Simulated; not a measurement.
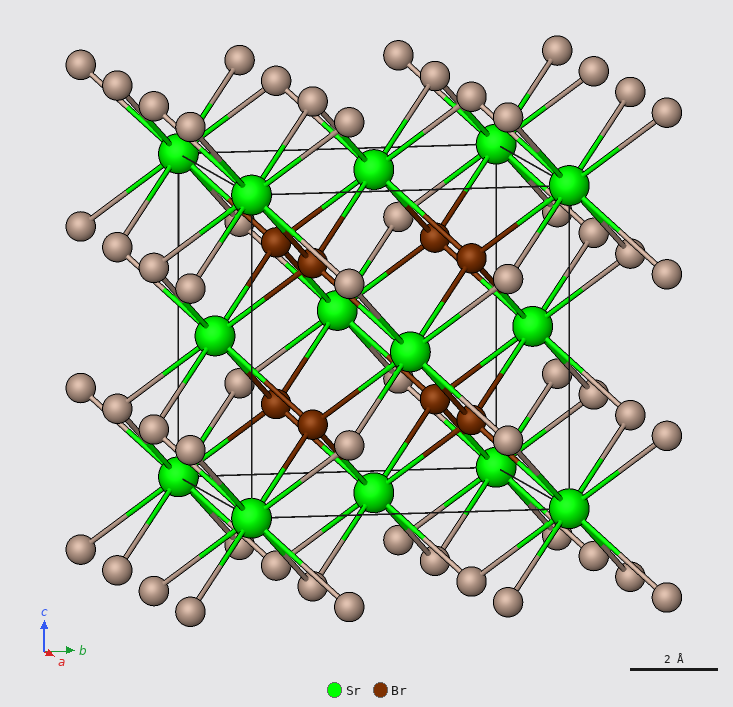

Shown here is a ball-and-stick view of the crystal, taken slightly off an axis. Atoms at the boundary of the conventional unit cell (the box) are drawn once for each face, edge or corner they touch. Bonds that leave the box are completed with the atoms at their other ends, in fainter colours.

SrBr2, fluorite (CaF₂ type), space group Fm-3m (No. 225), a = 7.544 Å, b = 7.544 Å, c = 7.544 Å, α = 90.00°, β = 90.00°, γ = 90.00°. The structure comes from a structure type filled with these elements by a generator (whether the compound takes this form wasn't checked). The cell was then strained or its atoms displaced on purpose. It was run through an electronic-structure code as a DFT input.

This one geometry was computed with an electronic-structure code (DFT, plane waves, PAW) at three levels of theory: r2SCAN, HSE06 and PBE. It was relaxed with r2SCAN and then strained.

How does the band gap change with the level of theory?

Answer. PBE: a gap of 4.03 eV, indirect; r2SCAN: a gap of 4.68 eV, indirect; HSE06: a gap of 5.14 eV, indirect.

Collect the results in a table.

Answer.
| level | cutoff (eV) | k-mesh of the run's cell | gap (eV) | pressure (GPa) |
| --- | --- | --- | --- | --- |
| r2SCAN | 500 | 6×6×6 | 4.68 | -1.5 |
| HSE06 | 420 | 4×4×4 | 5.14 | -1.3 |
| PBE | 420 | 6×6×6 | 4.03 | -0.9 |

Gaps are taken on the k-mesh, the band path or extra points of each run.

Wall-clock times with 3 atoms in the input: PBE single point, 3.2 s; r2SCAN single point, 6.3 s; HSE06 single point, 2 min. They ran on 4 threads (processor not recorded). Launch command: `dft run input.yaml --threads 4 --pin off --max-ram 3686MiB --backend cpu --events-out ev --progress --plain --runs-dir out`. This isn't a like-for-like benchmark. The program was a development build.
